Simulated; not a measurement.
## Geometry relaxation, with input and output: ZrO2

The run: geometry relaxation of ZrO2 (3 atoms in the cell). Method and program: DFT PBE, scalar-relativistic, plane waves, PAW, no spin polarisation.

The structure was made by a generator, so it may or may not be a known phase.

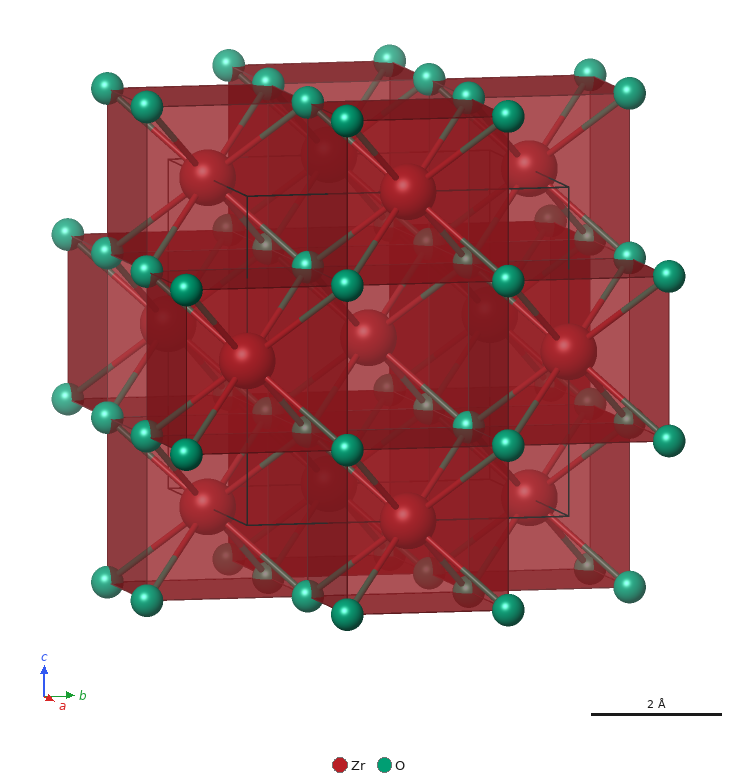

Figure 1. The structure as given in the input (polyhedral view of the cell 4 times as large as that of the calculation, set on its symmetry axes, seen slightly off an axis; polyhedra are completed across the faces of the cell). An atom can appear more than once, as a periodic image.

Summary:

| quantity | value |
| --- | --- |
| outcome | converged |
| space group (tolerance 0.01 Å) | Fm-3m (225) |
| electrons treated | 24 |
| free energy | −5323.8204 eV |
| Fermi energy | 11.907 eV |
| gap on the k-point mesh | 3.32 eV |
| pressure | 0.00 GPa |
| final volume | 33.47 Å³ |
| largest force (length of the vector) at the end | under 0.001 eV/Å |
| final cell | a = 3.617 Å, b = 3.617 Å, c = 3.617 Å, α = 60.00°, β = 60.00°, γ = 60.00° |
| hardware | 1 thread of Intel Xeon @ 2.70GHz, 189 GiB of memory available, shared host |
| wall time | 5.7 s |
| peak memory | 0.33 GiB |

Input file:
```yaml
crystal:
  lattice:
    - [0.0, 2.558001515, 2.558001515]
    - [2.558001515, 0.0, 2.558001515]
    - [2.558001515, 2.558001515, 0.0]
  atoms:
    - { symbol: Zr, position: [0.5, 0.5, 0.5] }
    - { symbol: O, position: [0.25, 0.25, 0.25] }
    - { symbol: O, position: [0.75, 0.75, 0.75] }
basis:
  ecutwfc: 420
kpoints:
  mp_grid: { grid: [8, 8, 8] }
hamiltonian:
  xc: pbe
scf:
  occupations: { method: fixed }
output:
  forces: true
  stress: true
  eigenvalues: true
  write_density: true
  write_potential: true
  elf: true
  volumetric_format: npy
relax:
  adjacent_minimum: "off"
  f_tol: 0.001
  max_steps: 60
  cell: { stress_tol: 0.01 }
```

Launch command:
```bash
dft run input.yaml --threads 1 --pin off --max-ram 2560MiB --backend cpu --events-out ev --progress --plain --runs-dir out
```

The program's output:
```
Engine: dft, x86_64-unknown-linux-gnu
Pseudopotentials: kind: paw
Pseudopotential: Zr, paw, valence charge 12, recommended cutoff 420 eV (normal), Zr.paw
Pseudopotential: O, paw, valence charge 6, recommended cutoff 420 eV (normal), O.paw
Functional definition: PBE
  parameter kappa = 0.804
  parameter beta = 0.06672455060314922
  exchange = pbe_x(kappa = kappa, mu = beta*pi^2/3)
  correlation = pbe_c(beta = beta)
Crystal: 3 atoms, lattice volume = 33.476 Å³
Basis set: ecut = 420 eV, 645 PW (Γ), exchange–correlation on 50×50×50 points (8 copies of the dense FFT grid, shifted against one another)
Bands: 16, of which v1, the nominal top of the filled ones, is band 12 counted from 1 (11 counted from 0)
Symmetry: 48 space group operations
Space group: Fm-3m (ITA 225), of the structure as read, at distance tolerance 3.2e-5 Å
k-points: 29 of 512
Non-local potential: Zr, projectors of the file, l = 0: 3, l = 1: 2, l = 2: 2, l = 3: 2
Non-local potential: O, projectors of the file, l = 0: 2, l = 1: 2, l = 2: 1
PAW form: soft (Blöchl's): semilocal exchange-correlation on the pseudo side does not see the compensation charge
PAW one-centre angular grid: Zr, 590 points (default); XC on 64 Gauss nodes
PAW one-centre angular grid: O, 110 points (default); XC on 64 Gauss nodes
Initial density: superposition of atomic densities (neutral atoms: chi_scale 0, normalization atom), corrected by the library's trained network
Initial wavefunctions: pseudopotential atomic-orbital guess
Functional: x = pbe(κ = 0.804, μ = 0.2195149727645171), c = pbe(β = 0.06672455060314922)
SCF iter   1: F=—  HF=-5323.821103 eV  |F-HF|=—  |Δ(HF+E_count)|=         —  Δρ=2.19e-3  dr2=1.11e-3  ethr=1.77e-3  ⟨swp⟩=4.0  Hψ=2041  notcnv=0  defer=58
preconditioner: auto → none  [insulator: Δε(μ)=3.350 eV  Ē_g=17.155 eV  n_scr=14 (ndim 8)  ℏωp=30.1 eV  f_vac=0.026  ε∞_Penn≈4.1]
SCF iter   2: F=—  HF=-5323.820554 eV  |F-HF|=—  |Δ(HF+E_count)|=   5.48e-4  Δρ=1.52e-3  dr2=6.24e-4  ethr=4.62e-6  ⟨swp⟩=2.0  Hψ=1096  notcnv=0  defer=58
SCF iter   3: F=—  HF=-5323.820425 eV  |F-HF|=—  |Δ(HF+E_count)|=   1.29e-4  Δρ=5.65e-4  dr2=1.91e-5  ethr=2.60e-6  ⟨swp⟩=2.0  Hψ=696  notcnv=0  defer=58
SCF iter   4: F=—  HF=-5323.820344 eV  |F-HF|=—  |Δ(HF+E_count)|=   8.16e-5  Δρ=1.49e-4  dr2=1.46e-6  ethr=7.96e-8  ⟨swp⟩=2.0  Hψ=799  notcnv=0  defer=23
iter 5 did not close the SCF: its close was put off for the readings that it lacked (scf_convergence_deferred on its scf_iter line)
SCF iter   5: F=-5323.820350 eV  HF=-5323.820350 eV  |F-HF|=4.20e-8  |Δ(HF+E_count)|=   6.11e-6  Δρ=1.24e-5  dr2=9.93e-9  ethr=6.09e-9  ⟨swp⟩=2.0  Hψ=810  notcnv=0  defer=33
SCF iter   6: F=-5323.820350 eV  HF=-5323.820350 eV  |F-HF|=3.37e-10  |Δ(HF+E_count)|=   4.69e-8  Δρ=9.97e-7  dr2=1.02e-10  ethr=4.14e-11  ⟨swp⟩=8.1  Hψ=3297  notcnv=0
SCF 1 converged in 6 iterations: F = -5323.820350 eV  dr2 = 1.02e-10
  greatest PAW one-centre occupation: 0.995 electrons in one spin orbital (limit 2), on the Zr atom at site 0 (counted from 0), in its partial waves of l = 0
relax step   1: F+E_penalty+E_count = -5323.82034991 eV  Δ(F+E_penalty+E_count) = +0.000e0 eV  max|allowed force component| = 3.469e-18 eV/Å  Δτ_max = 0.0000 Å  P = -0.021 GPa  Ω = 33.476 Å³  (6 SCF iters, dr2 threshold 1.00e-7 eV, accepted)
Crystal: 3 atoms, lattice volume = 33.472 Å³
Initial density: handed on by an earlier stage of this run
Initial wavefunctions: those handed on with the density
iter 1 solved again at ethr=6.00e-10 eV; its pass at ethr=3.10e-3 eV (dr2=1.44e-7 eV) is discarded
SCF iter   1: F=—  HF=-5323.820487 eV  |F-HF|=—  |Δ(HF+E_count)|=         —  Δρ=2.06e-5  dr2=1.16e-7  ethr=6.00e-10  ⟨swp⟩=1.2  Hψ=2070  notcnv=0
preconditioner: auto → none  [insulator: Δε(μ)=3.317 eV  Ē_g=17.142 eV  n_scr=14 (ndim 8)  ℏωp=30.1 eV  f_vac=0.026  ε∞_Penn≈4.1]
SCF iter   2: F=—  HF=-5323.820365 eV  |F-HF|=—  |Δ(HF+E_count)|=   1.23e-4  Δρ=1.79e-5  dr2=1.00e-7  ethr=4.83e-10  ⟨swp⟩=2.0  Hψ=812  notcnv=0
SCF iter   3: F=—  HF=-5323.820365 eV  |F-HF|=—  |Δ(HF+E_count)|=   2.44e-8  Δρ=2.83e-6  dr2=2.88e-9  ethr=4.17e-10  ⟨swp⟩=2.0  Hψ=619  notcnv=0
SCF iter   4: F=-5323.820365 eV  HF=-5323.820365 eV  |F-HF|=7.12e-10  |Δ(HF+E_count)|=  4.87e-10  Δρ=1.55e-6  dr2=9.02e-10  ethr=4.49e-12  ⟨swp⟩=7.8  Hψ=2798  notcnv=0
SCF 2 converged in 4 iterations: F = -5323.820365 eV  dr2 = 9.02e-10
relax step   2: F+E_penalty+E_count = -5323.82036465 eV  Δ(F+E_penalty+E_count) = -1.475e-5 eV  max|allowed force component| = 7.180e-18 eV/Å  Δτ_max = 0.0000 Å  P = +0.004 GPa  Ω = 33.472 Å³  energy of the carried Pulay correction = +1.457e-5 eV  (4 SCF iters, dr2 threshold 1.08e-9 eV, accepted)
Initial wavefunctions: pseudopotential atomic-orbital guess (no wavefunctions were taken with the density)
iter 1 solved again at ethr=1.43e-8 eV; its pass at ethr=3.10e-3 eV (dr2=3.43e-6 eV) is discarded
SCF iter   1: F=—  HF=-5323.820488 eV  |F-HF|=—  |Δ(HF+E_count)|=         —  Δρ=7.31e-6  dr2=1.45e-8  ethr=1.43e-8  ⟨swp⟩=3.1  Hψ=3384  notcnv=0  defer=58
SCF iter   2: F=—  HF=-5323.820365 eV  |F-HF|=—  |Δ(HF+E_count)|=   1.24e-4  Δρ=9.96e-6  dr2=3.05e-8  ethr=6.06e-11  ⟨swp⟩=3.4  Hψ=1068  notcnv=0  defer=56
SCF iter   3: F=—  HF=-5323.820365 eV  |F-HF|=—  |Δ(HF+E_count)|=   6.80e-9  Δρ=2.93e-6  dr2=2.31e-9  ethr=6.06e-11  ⟨swp⟩=2.0  Hψ=637  notcnv=0  defer=56
SCF iter   4: F=—  HF=-5323.820365 eV  |F-HF|=—  |Δ(HF+E_count)|=  1.90e-10  Δρ=1.54e-6  dr2=5.18e-10  ethr=9.63e-12  ⟨swp⟩=2.0  Hψ=501  notcnv=0  defer=56
SCF iter   5: F=-5323.820365 eV  HF=-5323.820365 eV  |F-HF|=9.09e-13  |Δ(HF+E_count)|=  1.10e-10  Δρ=5.74e-8  dr2=5.54e-13  ethr=1.00e-12  ⟨swp⟩=7.2  Hψ=2922  notcnv=0
SCF 3 converged in 5 iterations: F = -5323.820365 eV  dr2 = 5.54e-13
relax step   3: F+E_penalty+E_count = -5323.82036465 eV  Δ(F+E_penalty+E_count) = -5.530e-10 eV  max|allowed force component| = 1.002e-17 eV/Å  Δτ_max = 0.0000 Å  P = +0.004 GPa  Ω = 33.472 Å³  stress off target by 3.75e-3 GPa  SCF on the basis re-selected at this cell (its energy is not comparable with the rows above)  (5 SCF iters)
```

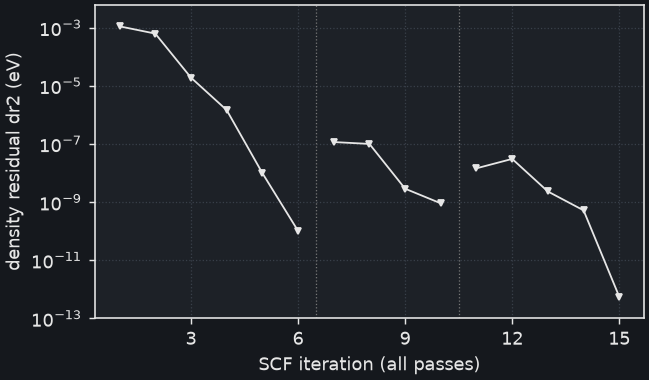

Figure 2. Convergence of the self-consistent field: density residual dr2 against the SCF iteration. The dotted lines part the SCF passes of the relaxation: geometry steps, rejected trials and re-solves on a re-selected basis. The passes take 6, 4 and 5 iterations.

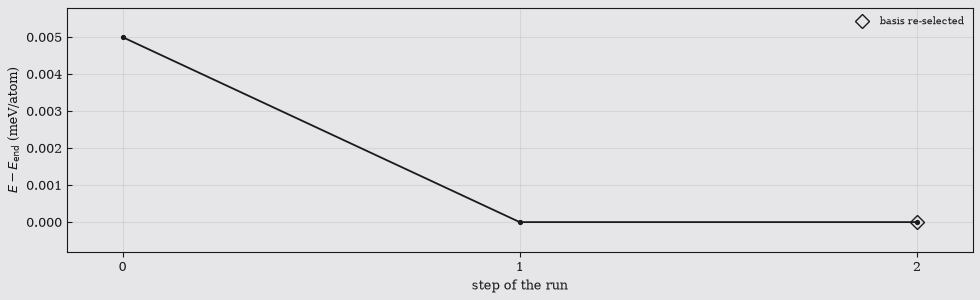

Figure 3. Progress of the relaxation, step by step (the first geometry is step 0 here and step 1 in the log). After 1 geometry step the energy has fallen by next to nothing (0.0 meV per atom). All forces vanish by symmetry, so only the cell relaxes. The pressure goes from −0.02 to 0.00 GPa. No atom moves by more than 0.005 Å. The lattice vectors keep their values. The space group stays Fm-3m (No. 225). A last SCF at the same geometry on a re-selected plane-wave basis shifts the energy by next to nothing (0.0 meV per atom).

```
basis re-selected at this cell: Δ(F+E_penalty+E_count) = -5.530e-10 eV, ΔP = -0.001 GPa vs the last step (what re-selecting the basis moved, of the pressure what is left beyond the Pulay correction that the steps carried, after the strain that the cell walked since its last selection, with what the two solves' SCF thresholds leave and, on support functions, any second-order correction that the steps lacked; it is no measure of the basis error at this ecutwfc). This SCF's stress stands 3.75e-3 GPa from its target on what of the cell is left free (relax.cell.stress_tol is 1.00e-2 GPa) and its largest allowed force component is 1.00e-17 eV/Å (relax.f_tol is 1.00e-3 eV/Å): within both
SCF converged after 5 iterations
Free energy (F): -5323.820365 eV
Harris-Foulkes:  -5323.820365 eV  (|F-HF|=9.09e-13)
Internal energy: -5323.820365 eV  (E = F + TS)
E sigma→0 (E₀):  -5323.820365 eV
Fermi energy:    11.906815 eV
--- Per-component energies (eV) ---
  E_band       = -66.652021
  E_kinetic    = 686.590951
  E_local      = -1151.672167  (includes V_loc(G=0)·N_el)
  E_nonlocal   = 171.103067
  E_hartree    = 379.851514
  E_xc         = -311.769063
  E_vxc        = -382.579672  (∫ρ·V_xc dr)
  E_paw        = -3268.712388  (= ΣΔE_a)
  E_vpaw       = -149.802191  (= ΣTr[D̂ρ^β])
  E_aug_tail   = 0.004986  (compensation charges beyond the density's cutoff)
  E_ewald      = -1829.217265
  E_smearing   = -0.000000  (= −TS)
  E_closure    = -0.000000  (closes the sum)
  Σ components = -5323.820365   (vs F -5323.820365, Δ=0.00e0)
--- Forces (eV/Å), atoms counted from 1 ---
  atom   1  Zr     0.00000000    -0.00000000     0.00000000
  atom   2  O     -0.00000000     0.00000000     0.00000000
  atom   3  O      0.00000000    -0.00000000    -0.00000000
  max |Σ_I F_I| component: 3.47e-18 eV/Å
--- Stress (GPa, compression-positive) ---
        0.003746       0.000000      -0.000000
       -0.000000       0.003746      -0.000000
       -0.000000      -0.000000       0.003746
  P = ⅓ Tr σ = 0.0037 GPa (0.037 kbar)
--- Band table (eV; the first three rows and the last of 29) ---
  k-point 0: bands = ["-36.2470", "-14.0640", "-14.0640", "-14.0640", "-6.2184", "-3.7137", "6.7631", "6.7631", "6.7631", "11.3792", "11.3792", "11.3792", "15.2240", "15.2240", "18.3740", "21.0878"]
  k-point 1: bands = ["-36.2407", "-14.1674", "-14.0737", "-14.0737", "-6.0106", "-3.8641", "6.9105", "6.9105", "7.1696", "11.0130", "11.1067", "11.1067", "15.4995", "15.4995", "18.8435", "20.5885"]
  k-point 2: bands = ["-36.2254", "-14.4015", "-14.0970", "-14.0970", "-5.5587", "-4.1391", "7.2734", "7.2734", "8.1326", "10.2835", "10.6251", "10.6251", "15.8959", "15.8959", "18.6217", "20.4556"]
  k-point 28: bands = ["-36.1894", "-14.5007", "-14.5007", "-14.2309", "-4.5213", "-4.5213", "7.2302", "7.3096", "9.5558", "9.5558", "10.5483", "11.7097", "16.2832", "16.4116", "18.0637", "18.0637"]
--- Relaxed structure (2 steps of the walk, 2 accepted, 1 SCFs on fresh bases) ---
  F+E_penalty+E_count = -5323.82036465 eV   max|allowed force component| = 1.002e-17 eV/Å   (the final SCF, on the basis selected at the relaxed cell)
  cell:  # Å, volume = 33.4725 Å³
    - [-6.369215041119488e-36, 2.557913495907165, 2.557913495907165]
    - [2.557913495907165, 3.184607520559744e-36, 2.557913495907165]
    - [2.557913495907165, 2.557913495907165, -1.5923037602798722e-35]
  atoms:
    - { symbol: Zr, position: [0.5, 0.5, 0.5] }
    - { symbol: O, position: [0.25, 0.25, 0.25] }
    - { symbol: O, position: [0.75, 0.75, 0.75] }
```

Trajectory as extended XYZ (Å, eV, eV/Å), 3 frames, from step=1 to step=3:
```
3
Lattice="0.0000 2.5580 2.5580 2.5580 0.0000 2.5580 2.5580 2.5580 0.0000" Properties=species:S:1:pos:R:3:forces:R:3 step=1 energy=-5323.82035 pressure_GPa=-0.02
Zr    2.5580    2.5580    2.5580    0.0000   0.0000   0.0000
O     1.2790    1.2790    1.2790    0.0000   0.0000   0.0000
O     3.8370    3.8370    3.8370    0.0000   0.0000   0.0000
3
Lattice="0.0000 2.5579 2.5579 2.5579 0.0000 2.5579 2.5579 2.5579 0.0000" Properties=species:S:1:pos:R:3:forces:R:3 step=2 energy=-5323.82036 pressure_GPa=0.00
Zr    2.5579    2.5579    2.5579    0.0000   0.0000   0.0000
O     1.2790    1.2790    1.2790    0.0000   0.0000   0.0000
O     3.8369    3.8369    3.8369    0.0000   0.0000   0.0000
3
Lattice="0.0000 2.5579 2.5579 2.5579 0.0000 2.5579 2.5579 2.5579 0.0000" Properties=species:S:1:pos:R:3:forces:R:3 step=3 energy=-5323.82036 pressure_GPa=0.00
Zr    2.5579    2.5579    2.5579    0.0000   0.0000   0.0000
O     1.2790    1.2790    1.2790    0.0000   0.0000   0.0000
O     3.8369    3.8369    3.8369    0.0000   0.0000   0.0000
```

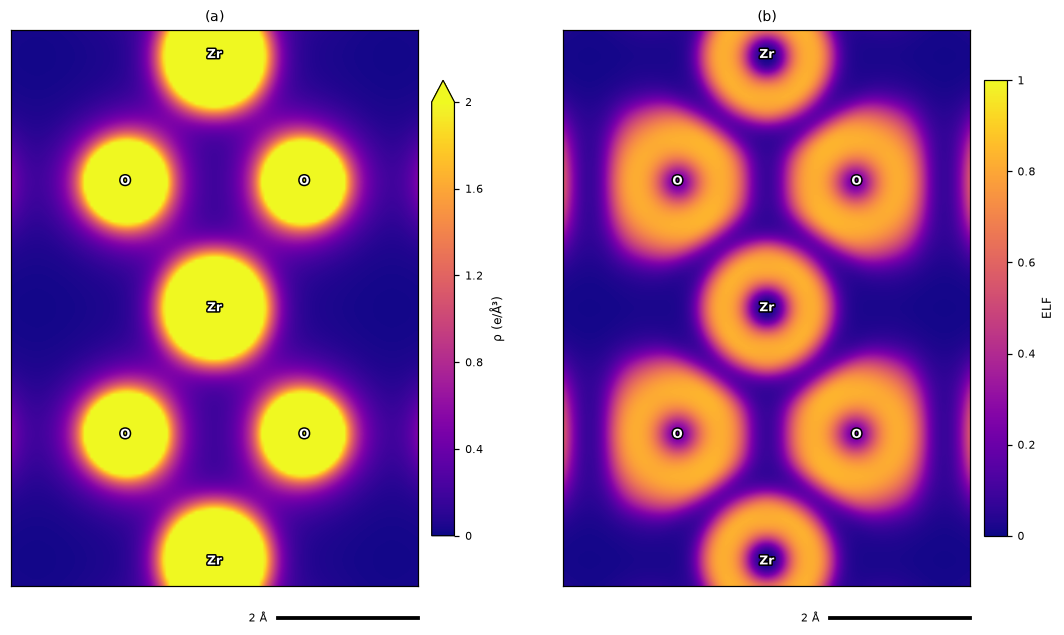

Figure 4. (a) valence charge density (pseudo); (b) ELF on the (011) plane of the conventional cell. Atoms in the plane: Zr and O. Zr–O (2.22 Å): ρ is about 0.51 e/Å³ halfway; the ELF peaks at about 0.85 in the valence shell of O, 0.6 Å from its nucleus, and drops to about 0.20 between the two atoms. Away from the nuclei the density in this plane falls to 0.02 e/Å³ at its lowest. The strong features right at Zr lie inside the PAW spheres (semicore, d or f shells) and say nothing about bonding. The plotted fields are those of the smooth pseudo-waves, so they aren't physical inside the PAW spheres.

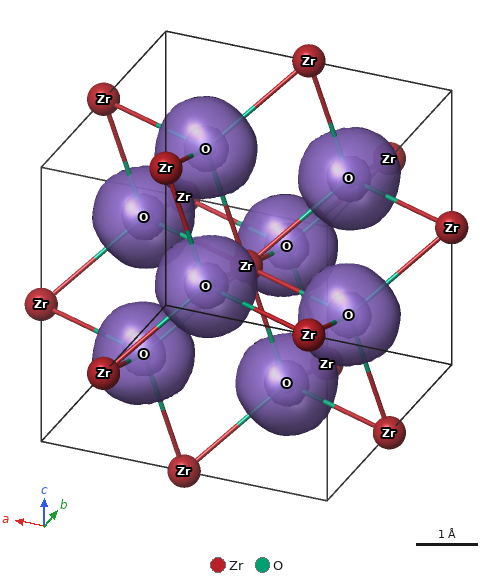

Figure 5. Isosurface of the ELF at 0.7 (purple), seen at an oblique angle. Only the valence region is drawn (cores and ρ < 0.01 e/Å³ removed). Sticks mark near contacts. The outline is the cell set on symmetry axes. Values along some short contacts: Zr–O (2.22 Å): the ELF peaks at about 0.85 in the valence shell of O, 0.6 Å from its nucleus, and drops to about 0.20 between the two atoms.
